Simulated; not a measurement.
System: BaO, space group P6_3/mmc (No. 194), 4 atoms in the cell, relaxed with r2SCAN; a = 4.537 Å, c = 5.579 Å (hexagonal axes). Starting point: PBE, built-in PAW set, no spin polarisation, no spin-orbit coupling, 6×6×4 k mesh, 420 eV cutoff, fixed occupations. Many-body step: G0W0 with empty bands 296, screening cutoff 120 eV and frequency treatment contour deformation.

In PBE the smallest gap over these k points is 2.28 eV, with direct gaps of 2.29 eV at Γ, 2.47 eV at K and 3.60 eV at H.

> What does G0W0 give?

Over the k points that were corrected, the smallest gap goes from 2.28 eV in PBE (direct at Γ to within 0.02 eV) to 3.17 eV in G0W0 (direct at Γ to within 0.02 eV), a change of +0.89 eV (+39 %). Counted from the valence top, the lowest empty level moves by +0.89 eV at Γ, +1.17 eV at K and +1.11 eV at H; over the 15 points that were corrected the shifts run from +0.89 to +1.25 eV: a spread of 0.36 eV on a mean of 1.10 eV, so one scissor shift describes this level only roughly. The top filled level also moves against the valence top, by −0.12 eV at A. The quasiparticle weight (renormalisation factor) lies between 0.71 and 0.83 for the top filled and first empty levels.

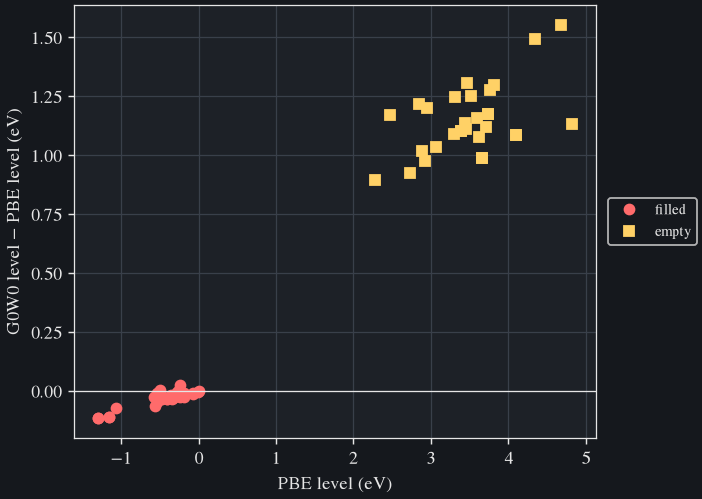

Change of each level from PBE to G0W0 against its PBE energy, both sets counted from their own valence top.

| k point | PBE direct gap (eV) | G0W0 direct gap (eV) |
| --- | --- | --- |
| Γ | 2.29 | 3.19 |
| K | 2.47 | 3.64 |
| H | 3.60 | 4.72 |

Spin-orbit coupling is left out, which matters for Ba. The usual form of BaO is rocksalt. Bands, cutoffs and mesh are finite, so these values aren't at the basis limit.

The run behind this (4 atoms in its input) took 15 min of wall time on 2 threads (processor not recorded). Launch command: `dft run input.yaml --threads 2 --pin off --max-ram 2211MiB --backend cpu --events-out ev --progress --plain --runs-dir out`. The program was a development build.
